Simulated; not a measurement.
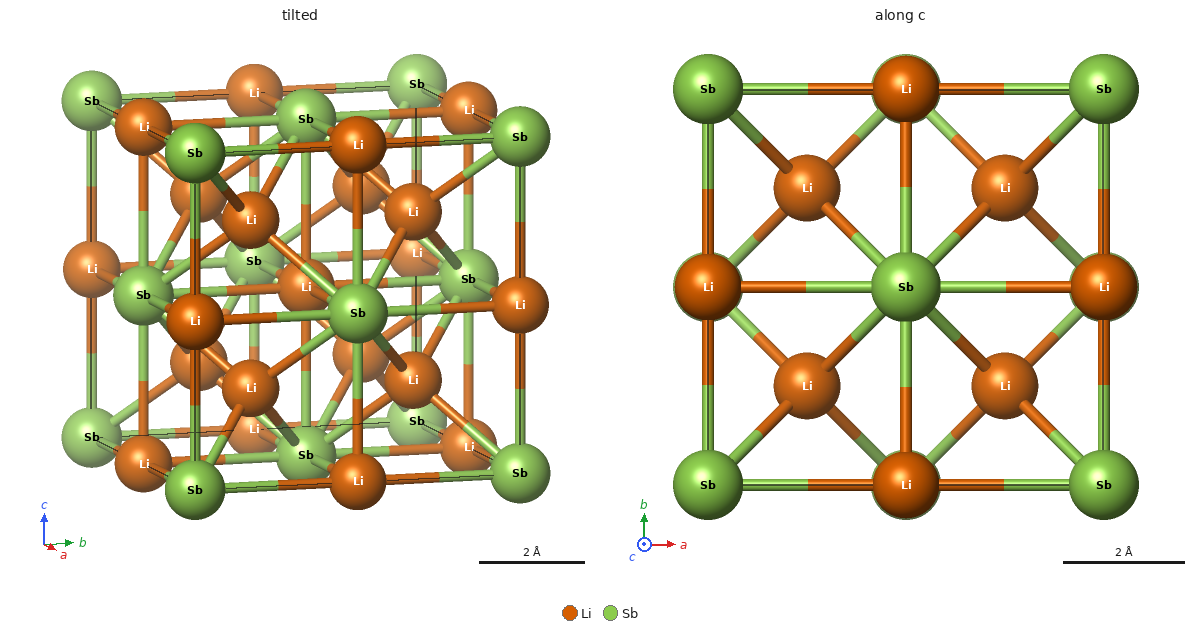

Ball-and-stick representation of a periodic structure, projected slightly off an axis and along the c axis. The frame is the conventional unit cell; atoms at its boundary are shown with their periodic copies.

Li₃Sb, D0₃ (BiF₃ or Fe₃Al type), space group Fm-3m (No. 225), a = 6.543 Å, b = 6.543 Å, c = 6.543 Å, α = 90.00°, β = 90.00°, γ = 90.00°. Provenance: a structure type filled with these elements by a generator (whether the compound takes this form wasn't checked). Earlier steps of the study, as a rule a relaxation of our own, may have changed the cell and positions, so they can lie some per cent off the listed ones. The program was used for an electronic-structure calculation on it.

This one geometry was computed with an electronic-structure code (DFT, plane waves, PAW) at six levels of theory: r2SCAN, Hartree-Fock, HSE06, PBE, LC-wPBE and LDA. It was relaxed beforehand with r2SCAN.

**Which level gives the highest pressure at this volume, and what does that say about its equilibrium volume?**

Highest: Hartree-Fock (2.9 GPa), which points to the largest equilibrium volume. Lowest, with the smallest volume: LDA (-2.4 GPa). Levels within 0.5 GPa of each other can't be told apart.

**How does the band gap change with the level of theory?**

PBE: a gap of 0.71 eV, indirect; LDA: a gap of 0.73 eV, indirect; r2SCAN: a gap of 1.10 eV, indirect; HSE06: a gap of 1.19 eV, indirect; LC-wPBE: a gap of 5.02 eV, indirect; Hartree-Fock: a gap of 5.77 eV, indirect.

**Collect the results in a table.**

| level | cutoff (eV) | k-mesh of the run's cell | gap (eV) | pressure (GPa) |
| --- | --- | --- | --- | --- |
| r2SCAN | 500 | 8×8×8 | 1.10 | 0.0 |
| Hartree-Fock | 420 | 6×6×6 | 5.77 | 2.9 |
| HSE06 | 420 | 6×6×6 | 1.19 | -0.5 |
| PBE | 420 | 8×8×8 | 0.71 | 0.1 |
| LC-wPBE | 420 | 6×6×6 | 5.02 | -1.4 |
| LDA | 420 | 8×8×8 | 0.73 | -2.4 |

Gaps are taken on the k-mesh, the band path or extra points of each run.

Run times: 6 timed runs behind this (inputs of 4 atoms) needed 1.6 s to 1.8 min of wall time each (median 27 s), on 2 threads of Arm Neoverse V1. Of these: LDA single point, 1.6 s; PBE band structure, 2.2 s; r2SCAN single point, 3.8 s; LC-wPBE single point, 50 s; HSE06 single point, 99 s. Launch command: `dft run input.yaml --threads 2 --pin off --max-ram 2211MiB --backend cpu --events-out ev --progress --plain --runs-dir out`. The times give a sense of scale, and aren't a controlled comparison. The hosts were shared, and the program was a development build.
